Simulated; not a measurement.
## Electronic structure of InGaAs₂ in real space

```
CELL_PARAMETERS angstrom
4.30693 0.00000 0.00000
-2.15347 3.72991 0.00000
0.00000 0.00000 21.39212
ATOMIC_POSITIONS crystal
In 0.33333 0.66667 0.16667
In 0.00000 0.00000 0.50000
In 0.66667 0.33333 0.83333
Ga 0.00000 0.00000 0.00000
Ga 0.66667 0.33333 0.33333
Ga 0.33333 0.66667 0.66667
As 0.66667 0.33333 0.22587
As 0.33333 0.66667 0.55921
As 0.00000 0.00000 0.89254
As 0.00000 0.00000 0.10746
As 0.66667 0.33333 0.44079
As 0.33333 0.66667 0.77413
```

Space group R-3m; a cell that goes back to a database of computed crystals (as listed there, or changed since), not necessarily the ambient phase; started from the AlCuO2-166 prototype, which need not be the ambient phase.

These are results of DFT, PBEsol, plane waves, PAW, not measurements.

The density is the valence pseudo-density of a PAW calculation; it isn't the true density close to the nuclei.

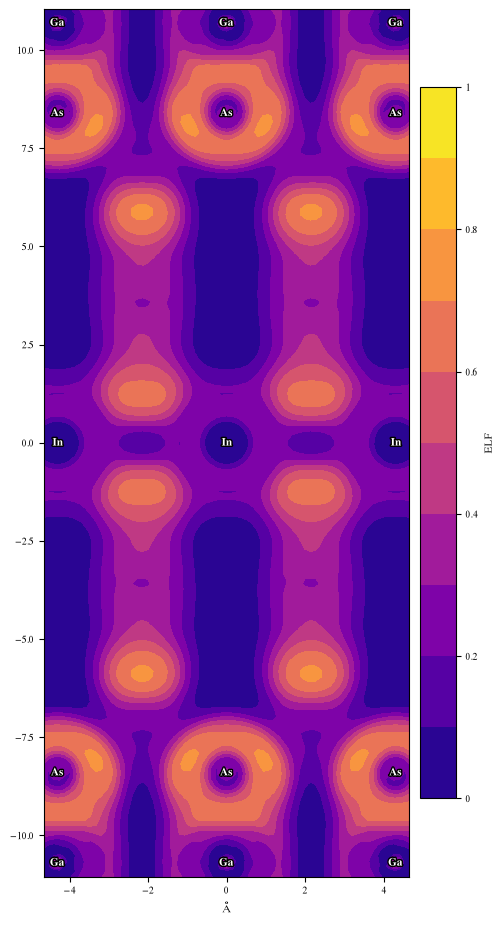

Figure 1. Electron localisation function on the (100) plane of the conventional cell.

### Describe what can be read from this map.

- The section cuts through In, Ga and As sites.
- Ga–As (2.30 Å): the ELF is about 0.65 at the midpoint.
- The features right at Ga lie inside the PAW spheres, where the map follows smoothed inner orbitals and isn't to be read closely.

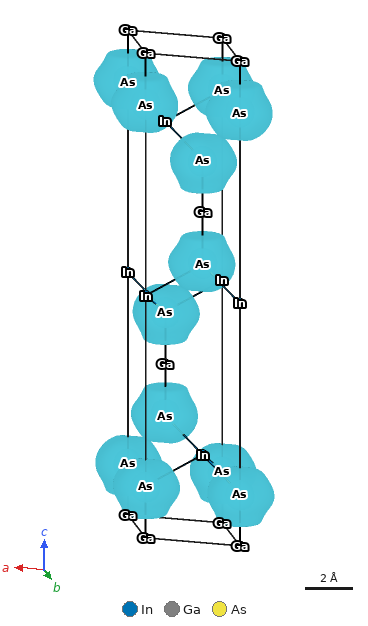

Figure 2. Isosurface of the electron localisation function at 0.55 (cyan), seen at an oblique angle. Only the valence region is drawn (cores and ρ < 0.01 e/Å³ removed). Sticks mark near contacts.

### What do the ELF domains correspond to?

At this value the surface marks out six regions on As in which the atom's valence shell and bonds are merged, counted in one cell of 12 atoms. Regions shared between cells count once. Along the contacts the grid gives the following. In–As (2.79 Å): the ELF is about 0.50 at the midpoint.

Run time: the PBEsol relaxation behind this (4 atoms in its input) took 35 s (wall time) on 2 threads of Arm Neoverse V2, with a peak memory of 0.48 GiB. Launch command: `dft run input.yaml --threads 2 --pin off --max-ram 2211MiB --backend cpu --events-out ev --progress --plain --runs-dir out`. The host was shared with other jobs. The program was a development build.
